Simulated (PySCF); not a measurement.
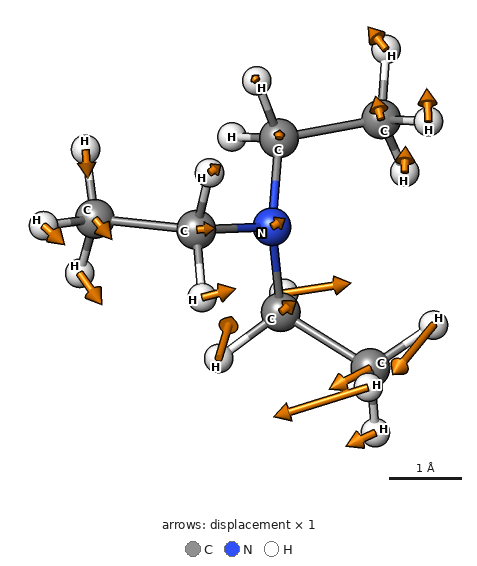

A relaxation of C$_{6}$H$_{15}$N. The starting structure is drawn; orange arrows show the displacements, at their true length. The two geometries are superimposed by the best rigid fit.

Style: ball-and-stick. Shown at a tilt.

The start comes from GFN2-xTB.

All numbers below come from PySCF, PBE0-D3(BJ)/def2-SVP geometry optimisation, gas phase. 

What happened in the run?

Over 16 geometry steps the energy falls by 9.71 kJ/mol. The largest move after the best rigid fit is that of an H atom, 1.41 Å. By element the largest moves are H 1.41 Å, C 0.71 Å, N 0.25 Å. Some distances before and after: C–H 1.096 → 1.115 Å, C–C 1.529 → 1.518 Å. Among the angles between lasting bonds that change: N–C–C 110.9° → 113.8°, N–C–H 110.2° → 107.4°, C–C–H 110.1° → 112.5°. Among other motions, groups turn about C–N by about 50°.

Cost: the PBE0-D3(BJ)/def2-SVP geometry optimisation behind this (22 atoms in its input) needed 3.1 min on one thread of Arm Neoverse V2, with a peak memory of 0.75 GiB. The host was shared, so the time is rough.
